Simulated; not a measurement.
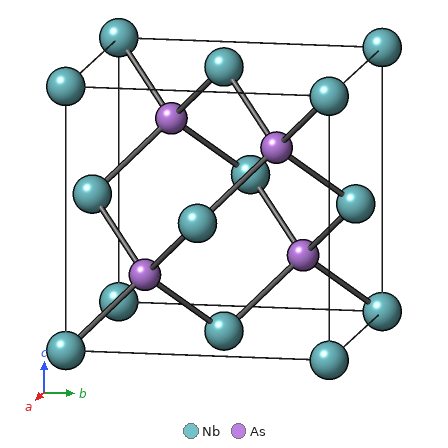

System: NbAs, space group F-43m (No. 216) (cell built by us, not taken from a database). The picture shows the conventional cell.

Structure:
```
Nb As
1.0
     0.00000    2.87176    2.87176
     2.87176    0.00000    2.87176
     2.87176    2.87176    0.00000
Nb As
1 1
Direct
  0.00000 0.00000 0.00000
  0.25000 0.25000 0.25000
```

One of the inputs:
```
crystal:
  lattice:
    - [0.0, 2.8717620844, 2.8717620844]
    - [2.8717620844, 0.0, 2.8717620844]
    - [2.8717620844, 2.8717620844, 0.0]
  atoms:
    - { symbol: Nb, position: [0.0, 0.0, 0.0] }
    - { symbol: As, position: [0.25, 0.25, 0.25] }
basis:
  ecutwfc: 420
  ecutrho_ratio: 4
kpoints:
  mp_grid: { grid: [10, 10, 10] }
  band_path:
    path:
      - [[0.0, 0.0, 0.0], [-0.5, -0.5, 0.0], [-0.375, -0.375, 0.25]]
      - [[-0.375, 0.0, 0.375], [0.0, 0.0, 0.0], [0.0, 0.0, 0.5], [-0.5, -0.25, 0.25], [-0.5, -0.5, 0.0]]
    npoints: 14
hamiltonian:
  xc: pbesol
scf:
  occupations: { method: gaussian, width: 0.05 }
  n_extra_bands: 11
output:
  forces: true
  stress: true
  eigenvalues: true
  populations: true
  dos: { projected: true, de: 0.02, nscf_kmesh: { grid: [15, 15, 15] } }
  bader: false
```

Computed with an electronic-structure code: plane-wave density functional theory, PAW datasets, Gaussian smearing 0.05 eV: equation of state, the given cell scaled in volume with shape and atoms relaxed at each volume (as far as symmetry leaves them free); third-order Birch-Murnaghan fit. Level: PBEsol, no spin polarisation.

PAW set soft_2; wave cutoff 420 eV; k mesh 10×10×10; symmetry use detected.

V(given) is 23.68 Å³/atom.

What does the calculation give for the energy above the given cell against V/V(given)? The V/V(given) takes the values 0.96, 0.98, 1.00, 1.02, 1.04.

A third-order Birch–Murnaghan fit gives V0 = 23.68 Å³/atom, B0 = 102 GPa and B′ = 4.2. The energy above the given cell is 12.87 meV/atom at V/V(given) 0.96 and 11.30 meV/atom at 1.04; the lowest computed point is at V/V(given) 1.00 (0.00 meV/atom), and no other minimum shows among the points. The solid is metallic at every point.

```json
{"V/V(given)": "0.96", "energy above the given cell (meV/atom)": "12.87"}
{"V/V(given)": "0.98", "energy above the given cell (meV/atom)": "3.09"}
{"V/V(given)": "1.00", "energy above the given cell (meV/atom)": "0.00"}
{"V/V(given)": "1.02", "energy above the given cell (meV/atom)": "2.93"}
{"V/V(given)": "1.04", "energy above the given cell (meV/atom)": "11.30"}
```

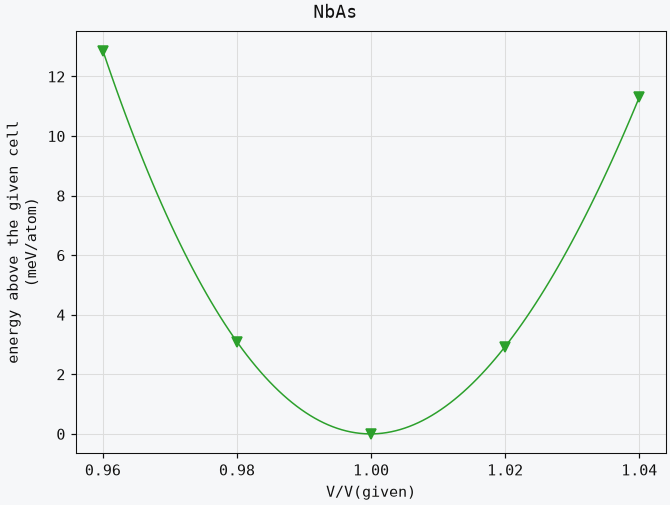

Time and hardware: 5 of the runs behind this (PBEsol single point; inputs of 2 atoms) took 1.7 to 8.7 s of wall time each (median 1.8 s), on 4 threads (processor not recorded). The program was a development build.
